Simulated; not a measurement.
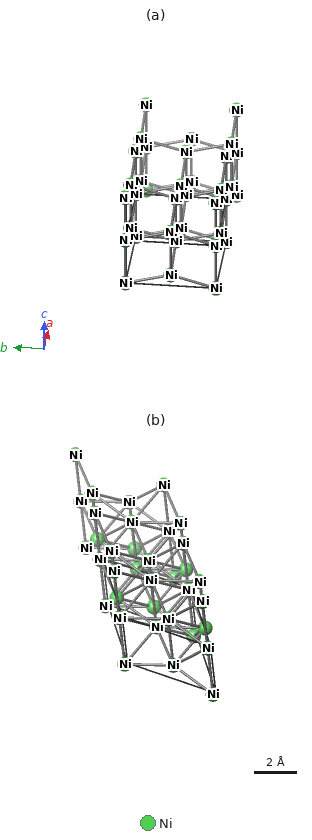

The structure of a crystal of Ni (a generated structure, set up in I4_1/amd) before (top) and after (bottom) a relaxation, at one scale.

Style: ball-and-stick. Shown: the conventional cell (2 times the calculation's cell), repeated 2 × 1 × 2 with one cell outlined, from a free direction. Lengths and directions refer to the drawn axes.

Phase: beta-Sn type.

Theory: DFT, PBEsol, plane waves (420 eV) with PAW, scalar-relativistic. Set-up: plane-wave cutoff 420 eV; k-point mesh 15 × 15 × 10; occupations fermi dirac; smearing width 0.05 eV; collinear spin; cell and atoms relaxed; force threshold 0.01 eV/Å; at most 60 steps.

Q: Summarise the run.

A: Over 26 accepted moves (29 points after the start) the energy falls by 486 meV per atom. Largest force component: 0.0011 eV/Å at the start, 0.0002 eV/Å at the end. Pressure: −1.04 GPa at the start and −0.01 GPa at the end. The SCF was repeated 3 times at an unchanged geometry on a basis and grid sized afresh for the cell, which shifted the energy by 67.2 meV per atom at most. The largest moves relative to the cell, 0.18 Å, are those of Ni atoms. Cell: a = b 4.382 → 4.703 Å (+7.3 %), c 2.393 → 2.447 Å (+2.3 %), α 90.0° → 74.9°, β 90.0° → 74.9°, γ 90.0° → 53.6°. Volume −9.3 %. Among the contacts that change: Ni–Ni 3.322 → 2.447 Å, Ni–Ni 2.832 → 2.456 Å, Ni–Ni 2.271 → 2.455 Å, Ni–Ni 2.393 → 2.447 Å. New near contacts form: Ni–Ni (3.32 → 2.45 Å). Bond angles that change, for instance: Ni–Ni–Ni 94.0° → 146.6°, Ni–Ni–Ni 94.0° → 59.8°, Ni–Ni–Ni 94.0° → 109.7°. The space group (tolerance 0.01 Å) goes from I4_1/amd (No. 141) to P6_3/mmc (No. 194). The program noted that a PAW file was made for another functional than the run's. The run took 8.9 min on 2 threads of Arm Neoverse V2, with other jobs on the host, peak memory 0.72 GiB.
